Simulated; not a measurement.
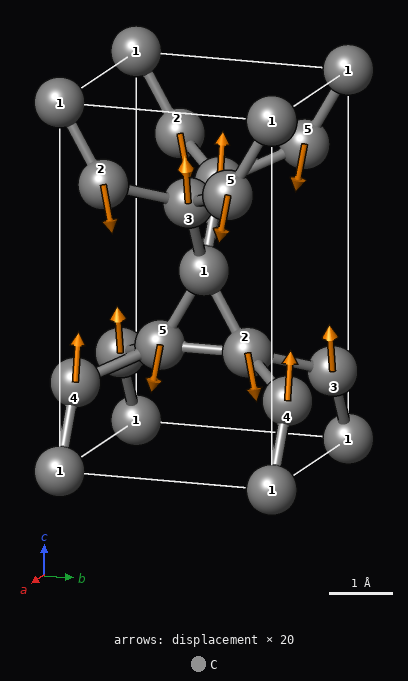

This is a relaxation of a crystal of C (a generated structure, set up in I-4m2) (coarse preliminary run). The starting structure is drawn; orange arrows show the displacements (the part carried along by the change of the cell is left out), 20 times their true length.

Style: ball-and-stick. Shown: the conventional cell (2 times the calculation's cell), slightly off an axis. Lengths and directions refer to the drawn axes.

Theory: DFT PBE, scalar-relativistic, plane waves, PAW.

Input
```yaml
crystal:
  lattice:
    - [-1.80319468, 1.80319468, 3.0398426]
    - [1.80319468, -1.80319468, 3.0398426]
    - [1.80319468, 1.80319468, -3.0398426]
  atoms:
    - { symbol: C, position: [0.0, 0.0, 0.0] }
    - { symbol: C, position: [0.99377024, 0.78777731, 0.20599293] }
    - { symbol: C, position: [0.21222269, 0.41821562, 0.20599293] }
    - { symbol: C, position: [0.21222269, 0.00622976, 0.79400707] }
    - { symbol: C, position: [0.58178438, 0.78777731, 0.79400707] }
basis:
  ecutwfc: 420
kpoints:
  mp_grid: { grid: [6, 6, 6] }
hamiltonian:
  xc: pbe
scf:
  occupations: { method: gaussian, width: 0.1 }
  lower_state_search: "off"
output:
  forces: true
  stress: true
  eigenvalues: true
relax:
  adjacent_minimum: "off"
  f_tol: 0.04
  max_steps: 70
  cell: { stress_tol: 0.4 }
```

Command:
```bash
dft run input.yaml --threads 1 --pin off --max-ram 2560MiB --backend cpu --events-out ev --progress --plain --runs-dir out
```

Q: Describe the change and its energy.

A: After 5 accepted moves (6 points after the start) the energy has fallen by 32.6 meV per atom. The largest force component goes from 1.5 to 0.0013 eV/Å. Pressure: −4.63 GPa at the start and −0.14 GPa at the end. The SCF was repeated once at an unchanged geometry on a basis and grid sized afresh for the cell, which shifted the energy by 0.7 meV per atom at most. The largest moves relative to the cell, 0.042 Å, are those of C2, C3, C4 and C5. C4 goes along [−1 0 3]. Cell: a = b 3.606 → 3.612 Å (+0.2 %), c 6.080 → 5.883 Å (−3.2 %). Volume −2.9 %. Some distances before and after: C2–C3 1.568 → 1.534 Å, C2–C5 1.486 → 1.504 Å. Among the angles between lasting bonds that change: C1–C2–C3 126.2° → 123.4°. The space group stays I-4m2 (No. 119).

The PBE cell relaxation behind this (5 atoms in its input) took 13 s of wall time on one thread of Arm Neoverse V2, with a peak memory of 0.29 GiB. The host was shared with other jobs. The program was a development build.
